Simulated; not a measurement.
## Density-of-states calculation of GdSe (part 1 of 2)

The run: density-of-states calculation of GdSe (Fm-3m, 2 atoms in the cell). Method and program: DFT PBE+U by linear response, scalar-relativistic, plane waves, PAW, spin-polarised.

It belongs to a series of runs on one base structure; here: U by linear-response. Figures and captions count atoms from 1; the log counts them from 0 in places.

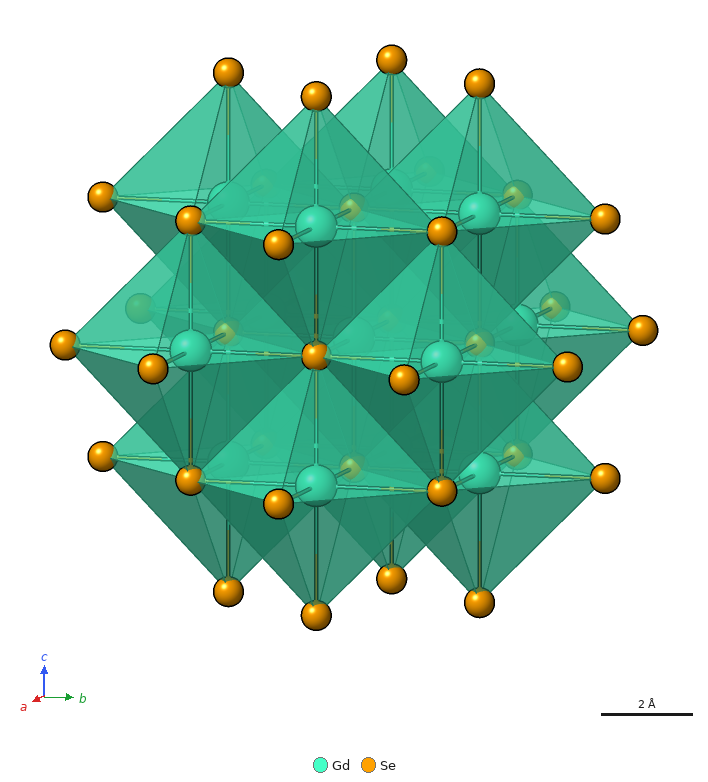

The input geometry (polyhedral view of the cell 4 times as large as that of the calculation, set on its symmetry axes, seen slightly off an axis; polyhedra are completed across the faces of the cell).

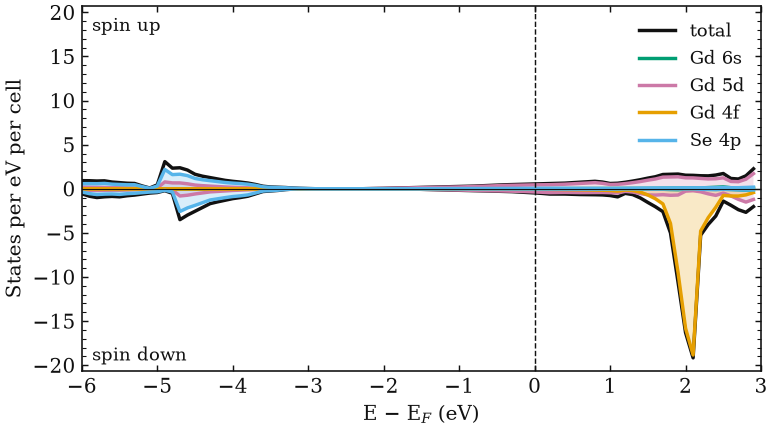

Density of states (projected on Löwdin-orthogonalised atomic shells), with energies from the Fermi level. There are states at the Fermi level: a metal at this level of theory.

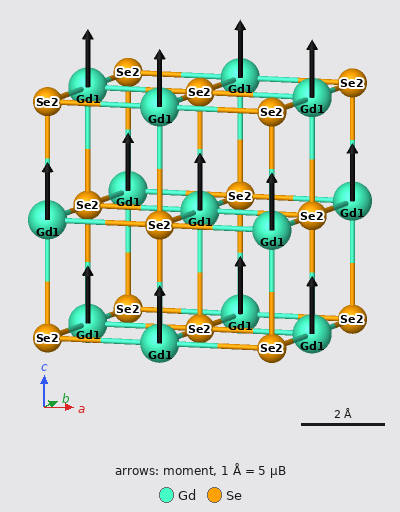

Magnetic moments of the sites as black arrows (ball-and-stick view of the cell 4 times as large as that of the calculation, set on its symmetry axes, seen slightly off an axis; atoms are numbered from 1 in the order of the input); small moments hardly show. The run is collinear, so the axis drawn is arbitrary. Site moments: Gd1 (7.09 μB). They are counted near the atoms and needn't add up to the moment of the cell.

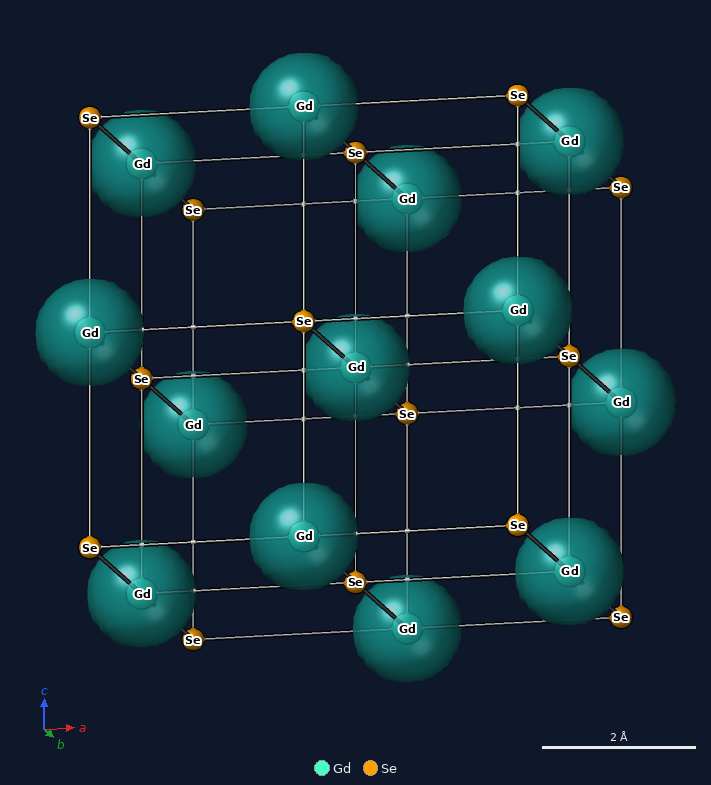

Isosurfaces of the magnetisation density (up minus down) at +1 (teal) and −1 e/Å³ (pink), seen at an oblique angle. Sticks mark near contacts. The outline is the cell set on symmetry axes. The cell of the calculation (2 atoms) carries 7.3 μB net. Only one sign reaches the isovalue. In a PAW calculation such maps are meaningful between the atoms, not at the nuclei.

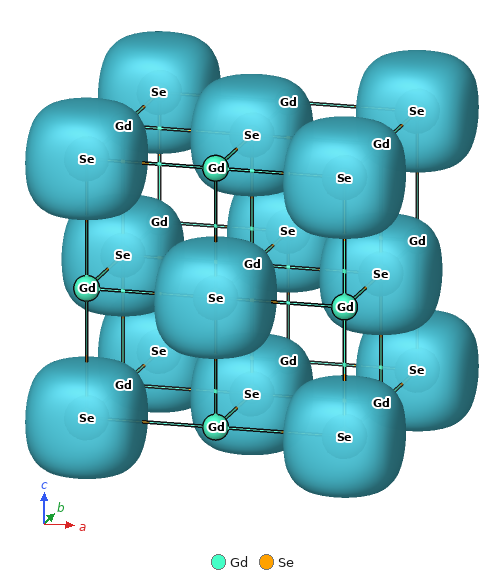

Isosurface of the ELF at 0.55 (cyan), seen at an oblique angle. Core shells and regions of very low density are left out. Sticks mark near contacts. The outline is the cell set on symmetry axes. Values along some short contacts: Gd–Se (2.89 Å): the ELF peaks at about 0.80 in the valence shell of Se, 0.9 Å from its nucleus, and drops to about 0.10 between the two atoms; a polar contact without a shared pair, in a metal.

The input that produced these results follows, with the program's output.

### Input file
```yaml
crystal:
  lattice:
    - [0.0, 2.8855003553, 2.8855003553]
    - [2.8855003553, 0.0, 2.8855003553]
    - [2.8855003553, 2.8855003553, 0.0]
  atoms:
    - { symbol: Gd, position: [0.5, 0.5, 0.5], spin: 7.0 }
    - { symbol: Se, position: [0.0, 0.0, 0.0] }
basis:
  ecutwfc: 420
  ecutrho_ratio: 4
kpoints:
  mp_grid: { grid: [8, 8, 8] }
hamiltonian:
  xc: pbe
  hubbard:
    sites: [{ species: Gd, l: f, u_eff: linear-response }]
    lr: { qmesh: [2, 2, 2] }
scf:
  occupations: { method: gaussian, width: 0.05 }
output:
  forces: true
  stress: true
  eigenvalues: true
  populations: true
  hubbard: { sites: [{ species: Gd, l: f }] }
  dos: { projected: true, de: 0.02 }
  write_density: true
  write_potential: true
  elf: true
  volumetric_format: npy
magnetization:
  spin_polarized: true
```

Command:
```bash
dft run input.yaml --threads 4 --pin off --max-ram 6144MiB --backend cpu --events-out ev --progress --plain --runs-dir out
```

### Output
```
Warning: output.stress: scf.convergence.dr2_threshold = 1e-7 eV (the SCF's general default) is looser than the 2e-10 eV advised for a printed stress (1e-10 eV for each atom of the cell: 2). What an SCF threshold leaves in a stress goes as its square root, and in the free energy as the threshold itself, and one threshold admits the most on a small cell: of the crystals measured, under no hybrid functional and no lock of the moments, on runs that ended without the residual-converged pass, on stresses that held no estimate of that error, the worst erred by over 100 MPa in a component at 1e-7 eV an atom and by under 5 at 1e-10. Set scf.convergence.dr2_threshold to 2e-10 eV or tighter. The threshold is an SCF's pass mark: one that does not reach it within its budget of iterations ends unconverged, or closes short of it on a stop that the run arms, and scf.convergence.dr2_threshold's page says what that costs each kind of run
Gd: projections on atomic orbitals take those of the free atom [Kr 4d10] 4f7 5s2 5p6 5d1 6s2, of charge +0.00 (hamiltonian.pseudopotentials.projection_atoms); the dataset's partial waves leave at most 2.5e-4 of an orbital's norm unspanned inside its sphere
Se: projections on atomic orbitals take those of the free atom [Ar] 3d10 4s2 4p4, of charge +0.00 (hamiltonian.pseudopotentials.projection_atoms); the dataset's partial waves leave at most 2.3e-6 of an orbital's norm unspanned inside its sphere
Engine: dft, x86_64-unknown-linux-gnu
Pseudopotentials: kind: paw
Pseudopotential: Gd, paw, valence charge 18, recommended cutoff 420 eV (normal), Gd.paw
Pseudopotential: Se, paw, valence charge 16, recommended cutoff 420 eV (normal), Se.paw
Functional definition: PBE
  parameter kappa = 0.804
  parameter beta = 0.06672455060314922
  exchange = pbe_x(kappa = kappa, mu = beta*pi^2/3)
  correlation = pbe_c(beta = beta)
davidson cushion auto → off  (block headroom 4 ≥ Hubbard manifold empty extent 4; pin scf.eigensolver.cushion to override)
LR-U cycle 1: input U_eff = [0.000] eV
Crystal: 2 atoms, lattice volume = 48.050 Å³
Basis set: ecut = 420 eV, 941 PW (Γ), exchange–correlation on 60×60×60 points (8 copies of the dense FFT grid, shifted against one another)
Bands: 25, of which v1, the nominal top of the filled ones, is band 17 counted from 1 (16 counted from 0)
Symmetry: 48 space group operations
Space group: Fm-3m (ITA 225), of the structure as read, at distance tolerance 3.6e-5 Å
Magnetic group: BNS 225.116 (UNI 1618), of the structure as read, at distance tolerance 3.6e-5 Å
k-points: 29 of 512
Non-local potential: Gd, projectors of the file, l = 0: 3, l = 1: 2, l = 2: 2, l = 3: 3
Non-local potential: Se, projectors of the file, l = 0: 2, l = 1: 2, l = 2: 3, l = 3: 1
PAW form: soft (Blöchl's): semilocal exchange-correlation on the pseudo side does not see the compensation charge
PAW one-centre angular grid: Gd, 590 points (default); XC on 64 Gauss nodes
PAW one-centre angular grid: Se, 590 points (default); XC on 64 Gauss nodes
Initial density: superposition of atomic densities (chi_scale 0.1, normalization cell, long waves kept (reshape's long-wave potential 0.00 eV rms))
Starting moments: Σ|m| = 7 μB on 1 of 2 sites
Initial wavefunctions: pseudopotential atomic-orbital guess
Functional: x = pbe(κ = 0.804, μ = 0.2195149727645171), c = pbe(β = 0.06672455060314922)
```

Cost: the run behind this (2 atoms in its input) needed 16 s of wall time on 4 threads of Intel Xeon 6975P-C (Granite Rapids), with a peak memory of 0.72 GiB. The host was shared with other jobs. The program was a development build.
